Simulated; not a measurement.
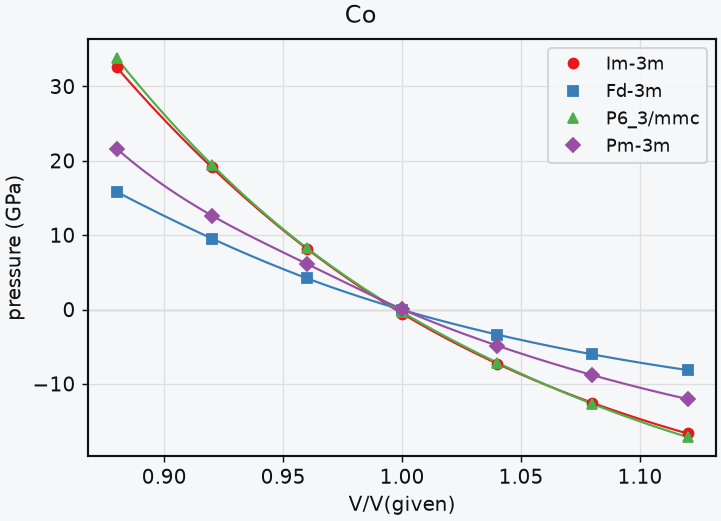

Pressure against V/V(given), with one curve for each structure, for Co.

Settings that differ: Im-3m: k mesh 17×17×17; Fd-3m: k mesh 12×12×12; P6_3/mmc: k mesh 16×16×5; Pm-3m: k mesh 15×15×15; V(given) differs: Im-3m 11.36 Å³/atom, Fd-3m 16.79 Å³/atom, P6_3/mmc 11.13 Å³/atom, Pm-3m 13.12 Å³/atom.

The fitted equilibrium volumes, smallest first, are P6_3/mmc 11.10, Im-3m 11.32, Pm-3m 13.13, Fd-3m 16.78 Å³/atom. The fitted bulk moduli, smallest first, are Fd-3m 95, Pm-3m 133, Im-3m 193, P6_3/mmc 195 GPa. For Im-3m, the pressure falls from 32.57 GPa at V/V(given) 0.88 to −16.67 GPa at 1.12, and changes sign near 1.00. For Fd-3m, the pressure falls from 15.82 GPa at V/V(given) 0.88 to −8.14 GPa at 1.12, and changes sign near 1.00. For P6_3/mmc, the pressure falls from 33.79 GPa at V/V(given) 0.88 to −17.15 GPa at 1.12, and changes sign near 1.00.

Method: plane-wave DFT, scalar-relativistic PAW made under PBE with cores redone for the functional, no dispersion; the given relaxed cell is scaled uniformly, energy at zero smearing counts from the unscaled cell, pressure at the given Fermi-Dirac smearing is positive in compression. Level: revPBE, spin-polarised.

- wave cutoff: 420 eV
- smearing width: 0.05 eV

Caveats: search for a lower magnetic state is off.

Run times: 28 timed runs behind this (revPBE equation of state) needed 1.3 to 30 s of wall time each (median 3.3 s), on 2 threads of Arm Neoverse V1 (where recorded). Some hosts were shared, so the times are rough. The program was a development build.
